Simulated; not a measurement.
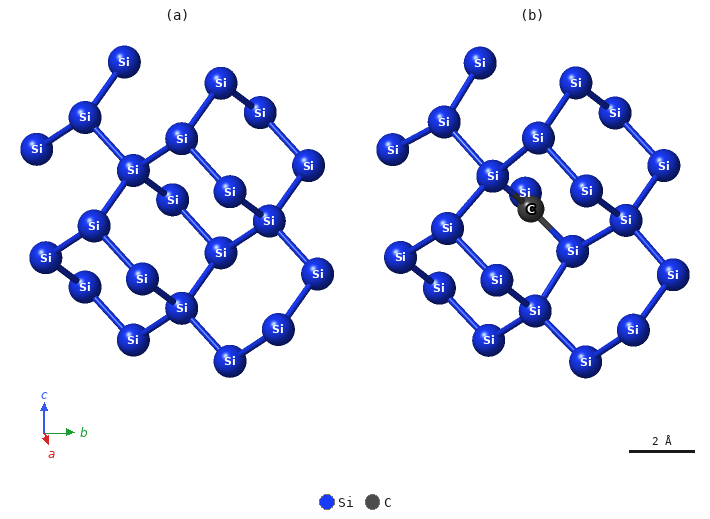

Left: perfect Si. Right: the same region with one point defect, after relaxing the atoms in a supercell of 64 sites. A ball-and-stick model of the atoms within 5.4 Å of one point, in a slice 5.0 Å thick across the line of sight, seen from a free direction.

Method: DFT, PBEsol, PAW, plane waves. (plane-wave cutoff 420 eV; k-point mesh 1 × 1 × 1; mesh shifted by (0.25, 0.25, 0.25); collinear spin) Fermi-Dirac smearing of 0.01 eV. A uniform background neutralises the charged cell. The axes drawn are those of the host's conventional cell.

**Which defect is it?**

An extra carbon atom is put between the host's atoms (an interstitial).

The charge state of the cell is +3.

**What does the relaxation do around it?**

The C atom starts at a place that has, in the undisturbed host, about 10 Si at 2.35 to 2.72 Å around it and ends with 3 Si at 1.78 to 1.84 Å. Of the host's atoms, a silicon atom moves furthest from its site, by 0.75 Å. The C atom itself moves about 1.68 Å from where it was put, the exact value depending on how a shift of the host is counted. The cell's net moment is 1.00 μB.

Limits of the set-up: the cell is charged, on a uniform background, and energies carry no finite-size correction.

Time and hardware: the PBEsol relaxation behind this (65 atoms in its input) needed 12 s of wall time on one NVIDIA GB200 GPU, with 8 threads of Arm Neoverse V2. Command: `dft run in.yaml --threads 8 --pin off --max-ram 118750MiB --runs-dir r --events-out ev --progress --plain --backend cuda --devices 0, --max-vram 170GiB`. The machine was shared with other jobs. The program was a development build.
